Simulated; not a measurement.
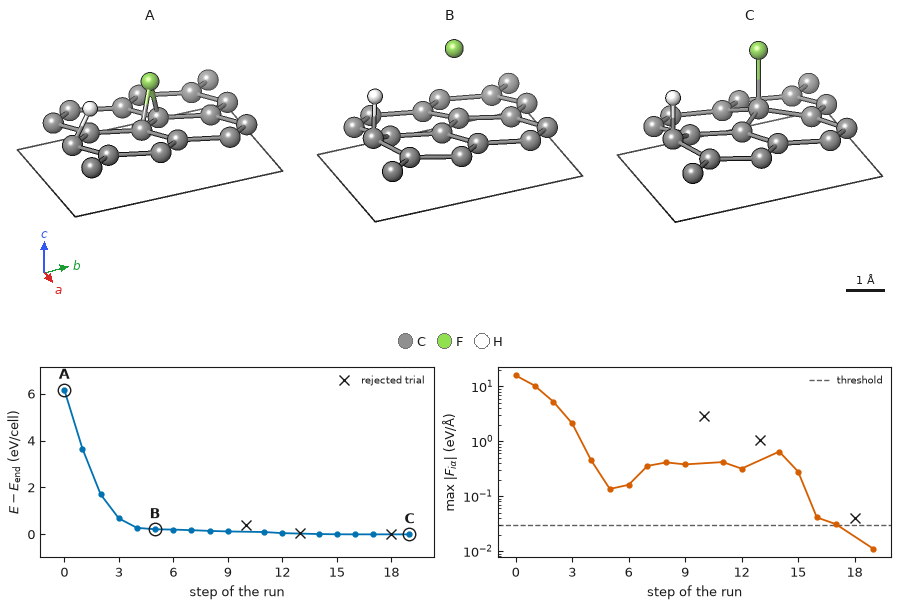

Frames of a relaxation of a slab of composition HC18F, marked on the history of the run. A ball-and-stick model of the cell of the calculation, outlined in the plane, without the vacuum (origin shifted), seen slightly off an axis.

It is HF on graphene monolayer, set down by a guess. The run was meant to prepare an end point of a later path (dissociation) calculation, from a guessed geometry; whether the relaxed structure still is that end point isn't judged here.

Method: DFT PBE, scalar-relativistic, plane waves, PAW.

Input file:
```yaml
crystal:
  lattice:
    - [7.398, 0.0, 0.0]
    - [-3.699, 6.406856, 0.0]
    - [0.0, 0.0, 11.0]
  atoms:
    - { symbol: C, position: [0.0, 0.0, 0.09090909] }
    - { symbol: C, position: [0.22222222, 0.11111111, 0.09090909] }
    - { symbol: C, position: [0.0, 0.33333333, 0.09090909] }
    - { symbol: C, position: [0.22222222, 0.44444444, 0.09090909] }
    - { symbol: C, position: [0.0, 0.66666666, 0.09090909] }
    - { symbol: C, position: [0.22222222, 0.77777777, 0.09090909] }
    - { symbol: C, position: [0.33333333, 0.0, 0.09090909] }
    - { symbol: C, position: [0.55555556, 0.11111111, 0.09090909] }
    - { symbol: C, position: [0.33333333, 0.33333333, 0.09090909] }
    - { symbol: C, position: [0.55555555, 0.44444444, 0.09090909] }
    - { symbol: C, position: [0.33333333, 0.66666666, 0.09090909] }
    - { symbol: C, position: [0.55555555, 0.77777777, 0.09090909] }
    - { symbol: C, position: [0.66666667, 0.0, 0.09090909] }
    - { symbol: C, position: [0.88888889, 0.11111111, 0.09090909] }
    - { symbol: C, position: [0.66666667, 0.33333333, 0.09090909] }
    - { symbol: C, position: [0.88888889, 0.44444444, 0.09090909] }
    - { symbol: C, position: [0.66666666, 0.66666666, 0.09090909] }
    - { symbol: C, position: [0.88888889, 0.77777777, 0.09090909] }
    - { symbol: F, position: [0.61111111, 0.72222222, 0.19636364] }
    - { symbol: H, position: [0.7037037, 0.4074074, 0.18] }
basis:
  ecutwfc: 420.0
kpoints:
  mp_grid: { grid: [2, 2, 1] }
hamiltonian:
  xc: pbe
scf:
  occupations: { method: gaussian, width: 0.02 }
  lower_state_search: "off"
relax:
  f_tol: 0.03
  max_steps: 60
  adjacent_minimum: "off"
```

Launched with:
```bash
dft run input.yaml --threads 1 --pin off --max-ram 3072MiB --backend cpu --events-out ev --progress --plain --runs-dir out
```

### What happens along the run?

F19 moves most relative to the structure's centre: 0.98 Å at 45° to the normal (+c side). By element the largest moves are F 0.98 Å, H 0.57 Å, C 0.25 Å. The lattice vectors keep their values. Near-neighbour distances that change, for instance: C17–F19 1.361 → 2.371 Å, C12–F19 1.361 → 1.597 Å, C10–C15 1.424 → 1.477 Å, C11–C12 1.424 → 1.470 Å. Among the angles between lasting bonds that change: C17–C12–F19 58.5° → 101.5°, C16–C15–H20 77.4° → 100.5°, C10–C15–H20 77.4° → 99.1°. Over 16 accepted moves (19 points after the start) the energy falls by 6.165 eV per cell of the calculation. The largest force component goes from 16 to 0.011 eV/Å. The line search rejected the trial steps at points 10, 13, 18 of the run, counted from 0. From step 0 to 5: F19 moves most (0.89 Å), energy −5.947 eV per cell of the calculation. From step 5 to 19: F19 moves most (0.61 Å), energy −0.217 eV per cell of the calculation.

```tsv
step	E − E(0), meV/atom	largest force component, eV/Å	note
0	0.00	15.8771	
1	-125.74	10.3758	
2	-223.06	5.2870	
3	-274.13	2.1232	
4	-294.40	0.4561	
5	-297.37	0.1354	
6	-298.12	0.1610	
7	-299.32	0.3566	
8	-300.87	0.4121	
9	-302.06	0.3795	
10	-287.37	2.8801	rejected
11	-303.28	0.4181	
12	-305.63	0.3178	
13	-304.97	1.0449	rejected
14	-307.61	0.6493	
15	-308.11	0.2813	
16	-308.24	0.0409	
17	-308.24	0.0311	
18	-308.24	0.0401	rejected
19	-308.25	0.0110
```

Limits of the set-up: the periodic images lie only 7.4 Å apart, so the values are limited by the cell's size.

The PBE relaxation behind this (20 atoms in its input) took 99 s (wall time) on one thread of Arm Neoverse V2, with a peak memory of 0.61 GiB. The host was shared with other jobs. The program was a development build.
